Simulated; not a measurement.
# Sb chain started as a dimerised line: one chain at several levels of theory

Aim: how far do the period, the moment and the conductance of the Sb chain started as a dimerised line depend on the functional, the datasets and spin-orbit coupling, and at what cost?

Program: an electronic-structure code. Level of theory: DFT PBE, plane waves, PAW; relaxation of a chain's period, in the first sound run; inputs show where later runs differ. Results are calculated unless marked as measured.

**1. The structure**

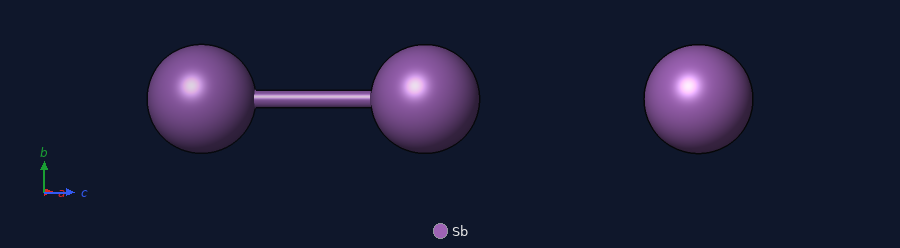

Start, viewed from the side, with the c axis across the page; antimony purple. Bonds to atoms that aren't drawn are left out. Some periodic images of atoms are drawn too.

The cell holds 2 atoms: 2 Sb. Cell: a = 7.500 Å, b = 7.500 Å, c = 5.282 Å, α = 90.0°, β = 90.0°, γ = 90.0°. Vacuum lies along a and b. The structure's axis is c.

**2. Relaxation of atoms and period, level PBE, cutoff 420 eV**

Band widths follow the bond lengths, so the chain is relaxed first. The atoms and the third cell vector are free; the box across stays fixed as vacuum. Moments are seeded so that a magnetic state can form if it lies lower. A Fermi-Dirac smearing is set since the result may be a metal. The pressure printed is a third of the stress's trace over the whole box, vacuum included; only the stress along the axis is relaxed.

input.yaml reads:

```yaml
crystal:
  lattice:
    - [7.5, 0.0, 0.0]
    - [0.0, 7.5, 0.0]
    - [0.0, 0.0, 5.282]
  atoms:
    - { symbol: Sb, position: [0.5, 0.5, 0.0], spin: 0.3 }
    - { symbol: Sb, position: [0.5, 0.5, 0.45], spin: 0.3 }
magnetization:
  spin_polarized: true
kpoints:
  mp_grid: { grid: [1, 1, 16] }
scf:
  occupations: { method: fermi_dirac, width: 0.05 }
hamiltonian:
  xc: pbe
relax:
  cell: { fix: [a, b, alpha, beta, gamma] }
  max_steps: 60
```

Command:

```
$ dft run input.yaml --threads 4 --pin off --max-ram 8192MiB --backend cpu --events-out ev --progress --plain --runs-dir out
```

Numbers of over 12 decimals in the logs are rounded to 6 here.

Output:

```text
Engine: dft, aarch64-unknown-linux-gnu
Pseudopotentials: kind: paw
Pseudopotential: Sb, paw, valence charge 15, recommended cutoff 420 eV (normal), Sb.paw
Functional definition: PBE
  parameter kappa = 0.804
  parameter beta = 0.066725
  exchange = pbe_x(kappa = kappa, mu = beta*pi^2/3)
  correlation = pbe_c(beta = beta)
Crystal: 2 atoms, lattice volume = 297.113 Å³
Basis set: ecut = 420 eV, 5833 PW (Γ), exchange–correlation on 108×108×72 points (8 copies of the dense FFT grid, shifted against one another)
Bands: 20, of which v1, the nominal top of the filled ones, is band 15 counted from 1 (14 counted from 0)
Symmetry: 16 space group operations
Space group: P4/mmm (ITA 123), of the structure as read, at distance tolerance 6.7e-5 Å
Magnetic group: BNS 123.339 (UNI 999), of the structure as read, at distance tolerance 6.7e-5 Å
k-points: 9 of 16
Non-local potential: Sb, projectors of the file, l = 0: 2, l = 1: 2, l = 2: 2, l = 3: 2
PAW form: soft (Blöchl's): semilocal exchange-correlation on the pseudo side does not see the compensation charge
PAW one-centre angular grid: Sb, 590 points (default); XC on 64 Gauss nodes
Initial density: superposition of atomic densities (neutral atoms: chi_scale 0, normalization atom)
Starting moments: Σ|m| = 0.6 μB on 2 of 2 sites
Initial wavefunctions: pseudopotential atomic-orbital guess
Functional: x = pbe(κ = 0.804, μ = 0.219515), c = pbe(β = 0.066725)
iter 1 solved again at ethr=1.59e-3 eV; its pass at ethr=3.10e-3 eV (dr2=4.77e-1 eV) is discarded
SCF iter   1: F=—  HF=-12966.265232 eV  |F-HF|=—  |Δ(HF+E_count)|=         —  Δρ=8.43e-3 (↑8.13e-3 ↓8.43e-3)  dr2=4.97e-1  dr2_m=1.31e-1  M=0.177 μB ∫|m|=0.177 μB  β_m=0.30  ethr=1.59e-3  ⟨swp⟩=1.0  Hψ=2617  notcnv=0
preconditioner: auto → LDOS  [metal: Δε(μ)=0.048 eV  Ē_g=6.482 eV  σ=0.050 eV  W_gap=0.23  n_scr=30 (ndim 8)  ℏωp=6.1 eV  f_vac=0.631  D(μ)=3.67/eV (n_scr^D=18)]
spin=Collinear: LDOS preconditioning applied to the charge; magnetization (m = ρ↑ − ρ↓) channel mixes plain (no charge-response kernel on spin).
SCF iter   2: F=—  HF=-12966.162984 eV  |F-HF|=—  |Δ(HF+E_count)|=   1.02e-1  Δρ=5.67e-3 (↑5.41e-3 ↓5.67e-3)  dr2=1.51e-1  dr2_m=6.60e-2  M=0.156 μB ∫|m|=0.157 μB  β_m=0.30  ethr=1.59e-3  ⟨swp⟩=2.7  Hψ=475  notcnv=0
SCF iter   3: F=—  HF=-12966.132806 eV  |F-HF|=—  |Δ(HF+E_count)|=   3.02e-2  Δρ=3.86e-3 (↑3.56e-3 ↓3.86e-3)  dr2=2.34e-2  dr2_m=3.44e-2  M=0.102 μB ∫|m|=0.103 μB  β_m=0.30  ethr=5.02e-4  ⟨swp⟩=3.0  Hψ=619  notcnv=0
SCF iter   4: F=—  HF=-12966.134166 eV  |F-HF|=—  |Δ(HF+E_count)|=   1.36e-3  Δρ=2.72e-3 (↑2.43e-3 ↓2.72e-3)  dr2=4.10e-3  dr2_m=1.75e-2  M=0.082 μB ∫|m|=0.084 μB  β_m=0.30  ethr=7.81e-5  ⟨swp⟩=2.3  Hψ=726  notcnv=0
SCF iter   5: F=—  HF=-12966.135578 eV  |F-HF|=—  |Δ(HF+E_count)|=   1.41e-3  Δρ=1.88e-3 (↑1.77e-3 ↓1.88e-3)  dr2=1.39e-3  dr2_m=8.85e-3  M=0.069 μB ∫|m|=0.071 μB  β_m=0.30  ethr=1.37e-5  ⟨swp⟩=3.1  Hψ=661  notcnv=0
SCF iter   6: F=—  HF=-12966.136593 eV  |F-HF|=—  |Δ(HF+E_count)|=   1.01e-3  Δρ=1.32e-3 (↑1.32e-3 ↓1.25e-3)  dr2=1.07e-4  dr2_m=4.47e-3  M=0.061 μB ∫|m|=0.063 μB  β_m=0.30  ethr=4.65e-6  ⟨swp⟩=2.1  Hψ=526  notcnv=0
SCF iter   7: F=—  HF=-12966.137170 eV  |F-HF|=—  |Δ(HF+E_count)|=   5.77e-4  Δρ=9.14e-4 (↑9.14e-4 ↓9.11e-4)  dr2=3.85e-5  dr2_m=2.26e-3  M=0.054 μB ∫|m|=0.056 μB  β_m=0.30  ethr=3.57e-7  ⟨swp⟩=3.0  Hψ=729  notcnv=0
Mixer restart at iter 7: flushing history
spin-set hold released at iteration 7 (site moments contracting): the magnetisation degrees of freedom join the quasi-Newton model from the next iteration; the mixer history was flushed
SCF iter   8: F=—  HF=-12966.137374 eV  |F-HF|=—  |Δ(HF+E_count)|=   2.04e-4  Δρ=6.52e-4 (↑6.52e-4 ↓6.52e-4)  dr2=1.46e-5  dr2_m=1.16e-3  M=0.047 μB ∫|m|=0.049 μB  β_m=0.65  ethr=1.28e-7  ⟨swp⟩=1.6  Hψ=383  notcnv=0
SCF iter   9: F=—  HF=-12966.137773 eV  |F-HF|=—  |Δ(HF+E_count)|=   4.00e-4  Δρ=6.16e-5 (↑6.01e-5 ↓6.16e-5)  dr2=3.12e-6  dr2_m=9.57e-6  M=0.025 μB ∫|m|=0.027 μB  β_m=0.76  ethr=4.85e-8  ⟨swp⟩=3.3  Hψ=683  notcnv=0
SCF iter  10: F=—  HF=-12966.137848 eV  |F-HF|=—  |Δ(HF+E_count)|=   7.47e-5  Δρ=4.58e-5 (↑3.96e-5 ↓4.58e-5)  dr2=2.15e-6  dr2_m=4.72e-6  M=0.018 μB ∫|m|=0.020 μB  β_m=0.88  ethr=1.04e-8  ⟨swp⟩=2.6  Hψ=668  notcnv=0
SCF iter  11: F=—  HF=-12966.137880 eV  |F-HF|=—  |Δ(HF+E_count)|=   3.18e-5  Δρ=2.46e-5 (↑2.46e-5 ↓2.15e-5)  dr2=1.65e-6  dr2_m=1.24e-6  M=0.010 μB ∫|m|=0.010 μB  β_m=0.93  ethr=7.15e-9  ⟨swp⟩=3.0  Hψ=704  notcnv=0
SCF iter  12: F=—  HF=-12966.137892 eV  |F-HF|=—  |Δ(HF+E_count)|=   1.16e-5  Δρ=3.45e-6 (↑3.45e-6 ↓2.70e-6)  dr2=1.77e-8  dr2_m=2.39e-8  M=0.001 μB ∫|m|=0.001 μB  β_m=0.97  ethr=3.33e-10  ⟨swp⟩=3.6  Hψ=1526  notcnv=0
SCF iter  13: F=—  HF=-12966.137892 eV  |F-HF|=—  |Δ(HF+E_count)|=   2.61e-7  Δρ=6.47e-7 (↑6.47e-7 ↓5.60e-7)  dr2=3.06e-9  dr2_m=1.51e-10  M=0.000 μB ∫|m|=0.000 μB  β_m=0.91  ethr=5.89e-11  ⟨swp⟩=5.0  Hψ=1148  notcnv=0
SCF iter  14: F=-12966.137892 eV  HF=-12966.137892 eV  |F-HF|=3.44e-10  |Δ(HF+E_count)|=   1.33e-9  Δρ=1.95e-7 (↑1.74e-7 ↓1.95e-7)  dr2=6.08e-10  dr2_m=7.94e-12  M=-0.000 μB ∫|m|=0.000 μB  ethr=1.02e-11  ⟨swp⟩=3.7  Hψ=1010  notcnv=0
WARN: the starting moments were not kept: the SCF closed with an absolute magnetisation of 1.9e-5 μB, where they sum to 0.6 μB in size (2 sites). That is at most 0.1 of that sum. Measured as dr2_m measures the in/out step, that magnetisation stands 1.5e-11 eV from none, at or under the dr2_threshold of 1.0e-7 eV: it is no larger than a step whose dr2_m would equal this threshold. The system may hold no moment; this S [...]
SCF 1 converged in 14 iterations: F = -12966.137892 eV  dr2 = 6.08e-10
  greatest PAW one-centre occupation: 0.996 electrons in one spin orbital (limit 2), on the Sb atom at site 1 (counted from 0), in its partial waves of l = 2
relax step   1: F+E_penalty+E_count = -12966.13789193 eV  Δ(F+E_penalty+E_count) = +0.000e0 eV  max|allowed force component| = 4.054e0 eV/Å  Δτ_max = 0.0000 Å  P = +1.922 GPa  Ω = 297.113 Å³  fix = [a, b, alpha, beta, gamma]  reactions: a +0.205, b +0.205 GPa  (14 SCF iters, dr2 threshold 1.00e-7 eV, accepted)
Crystal: 2 atoms, lattice volume = 305.248 Å³
Basis set: ecut = 420 eV, 5987 PW (Γ), exchange–correlation on 108×108×72 points (8 copies of the dense FFT grid, shifted against one another)
Initial density: handed on by an earlier stage of this run
Starting moments: Σ|m| = 0.6 μB on 2 of 2 sites; this step starts from the density that it was given
Initial wavefunctions: those handed on with the density
[...]
the starting moments were not kept: the SCF closed with an absolute magnetisation of 1.0e-5 μB, where they sum to 0.6 μB in size (2 sites). That is at most 0.1 of that sum. Measured as dr2_m measures the in/out step, that magnetisation stands 5.2e-12 eV from none, at or under the dr2_threshold of 2.0e-7 eV: it is no larger than a step whose dr2_m would equal this threshold.
SCF 3 converged in 7 iterations: F = -12966.634034 eV  dr2 = 4.21e-11
relax step   3: F+E_penalty+E_count = -12966.63403429 eV  Δ(F+E_penalty+E_count) = -7.862e-3 eV  max|allowed force component| = 1.698e-1 eV/Å  Δτ_max = 0.0148 Å  P = +0.083 GPa  Ω = 305.528 Å³  energy of the carried Pulay correction = -3.805e-4 eV  fix = [a, b, alpha, beta, gamma]  reactions: a +0.218, b +0.218 GPa  (7 SCF iters, dr2 threshold 2.00e-7 eV, accepted)
[...]
relax step   4: F+E_penalty+E_count = -12966.63626362 eV  Δ(F+E_penalty+E_count) = -2.229e-3 eV  max|allowed force component| = 7.198e-4 eV/Å  Δτ_max = 0.0144 Å  P = +0.240 GPa  Ω = 303.472 Å³  energy of the carried Pulay correction = -2.885e-4 eV  fix = [a, b, alpha, beta, gamma]  reactions: a +0.218, b +0.218 GPa  (7 SCF iters, dr2 threshold 2.00e-7 eV, accepted)
[...]
relax step   5: F+E_penalty+E_count = -12966.63719769 eV  Δ(F+E_penalty+E_count) = -9.341e-4 eV  max|allowed force component| = 1.607e-2 eV/Å  Δτ_max = 0.0012 Å  P = +0.149 GPa  Ω = 304.562 Å³  energy of the carried Pulay correction = -3.373e-4 eV  fix = [a, b, alpha, beta, gamma]  reactions: a +0.218, b +0.218 GPa  (6 SCF iters, dr2 threshold 2.00e-7 eV, accepted)
[...]
relax step   6: F+E_penalty+E_count = -12966.63721856 eV  Δ(F+E_penalty+E_count) = -2.088e-5 eV  max|allowed force component| = 2.476e-4 eV/Å  Δτ_max = 0.0013 Å  P = +0.145 GPa  Ω = 304.608 Å³  energy of the carried Pulay correction = -3.394e-4 eV  fix = [a, b, alpha, beta, gamma]  reactions: a +0.218, b +0.218 GPa  (5 SCF iters, dr2 threshold 1.61e-8 eV, accepted)
Basis set: ecut = 420 eV, 5979 PW (Γ), exchange–correlation on 108×108×80 points (8 copies of the dense FFT grid, shifted against one another)
Initial wavefunctions: pseudopotential atomic-orbital guess (no wavefunctions were taken with the density)
iter 1 solved again at ethr=8.73e-7 eV; its pass at ethr=3.10e-3 eV (dr2=2.62e-4 eV) is discarded
SCF iter   1: F=—  HF=-12966.637586 eV  |F-HF|=—  |Δ(HF+E_count)|=         —  Δρ=7.31e-6 (↑7.31e-6 ↓7.31e-6)  dr2=1.09e-7  dr2_m=2.34e-11  M=-0.000 μB ∫|m|=0.000 μB  β_m=0.30  ethr=8.73e-7  ⟨swp⟩=3.0  Hψ=2858  notcnv=0
eigensolver tolerance schedule: the retry pair's looser diagonalisation over-reported the residual by 2409.95 of it (diagonalisation noise at 2.11 of the residual, at the tolerance the schedule requests for it); recorded, not acted on — ethr = c·dr2/N_el stays at c = 1.0e-1
preconditioner: auto → Resta (q_TF=auto, 1.854 Å⁻¹)  ε∞=1.8  [insulator: Δε(μ)=0.339 eV  Ē_g=7.564 eV  σ=0.050 eV  W_gap=0.74  n_scr=30 (ndim 8)  ℏωp=6.7 eV  f_vac=0.643  D(μ)=1.94/eV (n_scr^D=4)  ε∞_Penn≈1.8  vacuum switching on, ρ_ref=4.1e-3 e/Å³]
spin=Collinear: Resta preconditioning applied to the charge; magnetization (m = ρ↑ − ρ↓) channel mixes plain (no charge-response kernel on spin).
SCF iter   2: F=—  HF=-12966.637527 eV  |F-HF|=—  |Δ(HF+E_count)|=   5.97e-5  Δρ=4.89e-6 (↑4.89e-6 ↓4.88e-6)  dr2=4.60e-8  dr2_m=1.22e-11  M=-0.000 μB ∫|m|=0.000 μB  β_m=0.56  ethr=3.62e-10  ⟨swp⟩=3.1  Hψ=834  notcnv=0
SCF iter   3: F=—  HF=-12966.637527 eV  |F-HF|=—  |Δ(HF+E_count)|=   1.76e-7  Δρ=9.80e-7 (↑9.80e-7 ↓9.80e-7)  dr2=2.26e-9  dr2_m=7.24e-13  M=-0.000 μB ∫|m|=0.000 μB  β_m=0.56  ethr=1.53e-10  ⟨swp⟩=2.2  Hψ=632  notcnv=0
SCF iter   4: F=—  HF=-12966.637527 eV  |F-HF|=—  |Δ(HF+E_count)|=   2.49e-9  Δρ=2.35e-7 (↑2.35e-7 ↓2.34e-7)  dr2=4.04e-10  dr2_m=1.43e-13  M=-0.000 μB ∫|m|=0.000 μB  β_m=0.78  ethr=7.53e-12  ⟨swp⟩=2.0  Hψ=452  notcnv=0
SCF iter   5: F=-12966.637526 eV  HF=-12966.637526 eV  |F-HF|=5.46e-12  |Δ(HF+E_count)|=   4.10e-7  Δρ=4.46e-8 (↑4.46e-8 ↓4.39e-8)  dr2=1.39e-11  dr2_m=1.40e-14  M=-0.000 μB ∫|m|=0.000 μB  ethr=1.00e-12  ⟨swp⟩=5.3  Hψ=1823  notcnv=0
the starting moments were not kept: the SCF closed with an absolute magnetisation of 3.0e-7 μB, where they sum to 0.6 μB in size (2 sites). That is at most 0.1 of that sum. Measured as dr2_m measures the in/out step, that magnetisation stands 3.7e-15 eV from none, at or under the dr2_threshold of 2.0e-11 eV: it is no larger than a step whose dr2_m would equal this threshold.
SCF 7 converged in 5 iterations: F = -12966.637526 eV  dr2 = 1.39e-11
relax step   7: F+E_penalty+E_count = -12966.63752649 eV  Δ(F+E_penalty+E_count) = -3.079e-4 eV  max|allowed force component| = 2.443e-4 eV/Å  Δτ_max = 0.0000 Å  P = +0.144 GPa  Ω = 304.608 Å³  fix = [a, b, alpha, beta, gamma]  reactions: a +0.217, b +0.217 GPa  stress off target by 1.87e-3 GPa on what of the cell is left free  SCF on the basis re-selected at this cell (its energy is not comparable with the rows above)  (5 SCF iters)
basis re-selected at this cell: Δ(F+E_penalty+E_count) = -3.079e-4 eV, ΔP = -0.001 GPa vs the last step (what re-selecting the basis moved, of the pressure what is left beyond the Pulay correction that the steps carried, after the strain that the cell walked since its last selection, with what the two solves' SCF thresholds leave and, on support functions, any second-order correction that the steps lacked; it is no measure of the basis error at this ecutwfc). The dense FFT grid was sized anew with the basis: this SCF ran on 54×54×40 points, the steps before it on 54×54×36, so part of this shift can come from that change (see relax.cell in the input reference). [rest of the remark cut]
SCF converged after 5 iterations
Magnetization: -0.0000 μB (15.0000 up, 15.0000 down)
Absolute magnetization: 0.0000 μB (∫|ρ↑−ρ↓|, with the PAW one-centre terms)
Spin contamination: 0.0000 ħ² per cell (⟨S²⟩ above its minimum at these occupations)
Per-site moments (μB) at R_I (Å): [(-1.85273090005484e-8, 1.116879), (-1.852730900055057e-8, 1.116879)]
Free energy (F): -12966.637526 eV
Harris-Foulkes:  -12966.637526 eV  (|F-HF|=5.46e-12)
Internal energy: -12966.622603 eV  (E = F + TS)
E sigma→0 (E₀):  -12966.630065 eV
Entropy (-TS):   -0.014923 eV (-7.462 meV/atom)
Fermi energy:    -1.974845 eV
--- Per-component energies (eV) ---
  E_band       = -677.316023
  E_kinetic    = 411.340820
  E_local      = -6768.165134  (includes V_loc(G=0)·N_el)
  E_nonlocal   = 723.902954
  E_hartree    = 3065.868993
  E_xc         = -273.970761
  E_vxc        = -188.332904  (∫ρ·V_xc dr)
  E_paw        = -9150.058578  (= ΣΔE_a)
  E_vpaw       = -987.799600  (= ΣTr[D̂ρ^β])
  E_aug_tail   = -0.000003  (compensation charges beyond the density's cutoff)
  E_ewald      = -975.540895
  E_smearing   = -0.014923  (= −TS)
  E_closure    = 0.000000  (closes the sum)
  Σ components = -12966.637526   (vs F -12966.637526, Δ=0.00e0)
--- Forces (eV/Å), atoms counted from 1 ---
  atom   1  Sb     0.00000000     0.00000000     0.00024432
  atom   2  Sb     0.00000000     0.00000000    -0.00024432
  max |Σ_I F_I| component: 0.00e0 eV/Å
--- Stress (GPa, compression-positive) ---
        0.216912       0.000000       0.000000
        0.000000       0.216912       0.000000
        0.000000       0.000000      -0.001871
  P = ⅓ Tr σ = 0.1440 GPa (1.440 kbar)
--- Relaxed structure (6 steps of the walk, 6 accepted, 1 SCFs on fresh bases) ---
  F+E_penalty+E_count = -12966.63752649 eV   max|allowed force component| = 2.443e-4 eV/Å   (the final SCF, on the basis selected at the relaxed cell)
  cell:  # Å, volume = 304.6079 Å³
    - [7.5, 0.0, 0.0]
    - [0.0, 7.5, 0.0]
    - [0.0, 0.0, 5.415251]
  atoms:
    - { symbol: Sb, position: [0.5, 0.5, -0.025004] }
    - { symbol: Sb, position: [0.5, 0.5, 0.475004] }
```

Wall time 12 s (4 threads of Arm Neoverse V2, shared host); peak memory 0.58 GiB.

Relaxation path:

```csv
step,energy less that of the first step (eV),largest force component (eV/Å),pressure (GPa),volume (Å³)
1,0.0000,4.0542,1.92,297.11
2,-0.4883,0.3644,0.14,305.25
3,-0.4961,0.1698,0.08,305.53
4,-0.4984,0.0007,0.24,303.47
5,-0.4993,0.0161,0.15,304.56
6,-0.4993,0.0002,0.15,304.61
7*,-0.4996,0.0002,0.14,304.61
```

Relaxation steps marked * repeat the geometry before them on a plane-wave basis chosen anew for their cell, so energy and pressure can jump there.

Forces are held to the 16 operations that the run works with; a distortion that breaks them can't arise in this run.

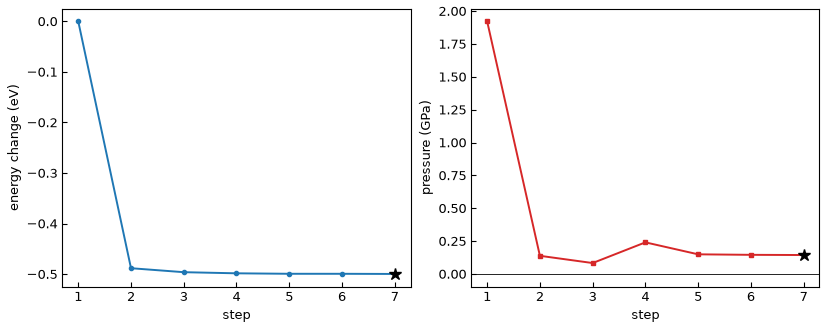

Energy and pressure along the relaxation. Stars mark steps on a basis chosen anew.

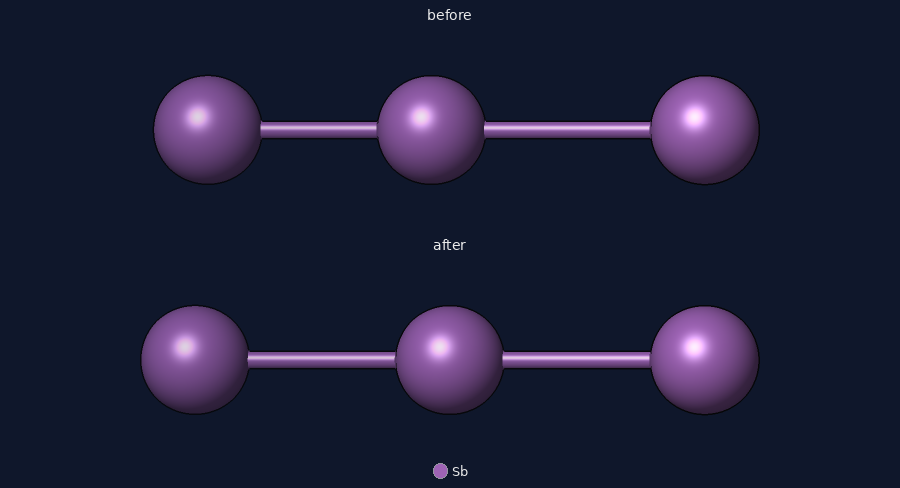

The structure before and after the relaxation, drawn at the same scale.

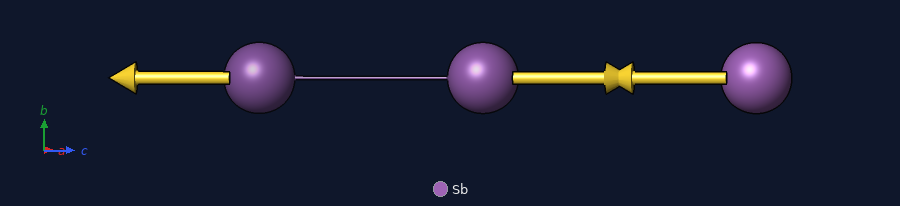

Displacements in the relaxation, exaggerated, measured against the changing cell; the longest in the cell stands for 0.14 Å. Bonds to atoms that aren't drawn are left out. Some periodic images of atoms are drawn too.

| cell as run | before | after | change |
| --- | --- | --- | --- |
| c (Å) | 5.282 | 5.415 | +2.5 % |

The atoms that moved most (Å, along periodic axes as changes of fractional coordinates times the final cell, across vacuum about the mean position):

| atom | dx | dy | dz | length |
| --- | --- | --- | --- | --- |
| Sb1 | 0.000 | 0.000 | -0.135 | 0.135 |
| Sb2 | 0.000 | 0.000 | 0.135 | 0.135 |

Final coordinates:

```cif
data_structure
_symmetry_space_group_name_H-M 'P 1'
_symmetry_Int_Tables_number 1
_cell_length_a 7.5000
_cell_length_b 7.5000
_cell_length_c 5.4153
_cell_angle_alpha 90.000
_cell_angle_beta 90.000
_cell_angle_gamma 90.000
_cell_volume 304.61
loop_
_atom_site_label
_atom_site_type_symbol
_atom_site_fract_x
_atom_site_fract_y
_atom_site_fract_z
_atom_site_occupancy
Sb1 Sb 0.50000 0.50000 0.97500 1
Sb2 Sb 0.50000 0.50000 0.47500 1
```

This step gave:

* energy at zero smearing: -12966.6301 eV
* cell length along the wire: 5.415 Å

The cell's length comes to 5.415 Å with no moment. The two atoms stand evenly on a line, so the true period is half of it.

(Continued in part 2 of 4.)

[Logs are printed without paths, hosts, clocks, repeated set-up lines and the standing remarks that a program may print on its own settings, such as how far it seeks lower states.]

[Hosts, paths, dates, database ids (printed as entryN), source tags and the programs' standing remarks are cut or masked in the printed files.]
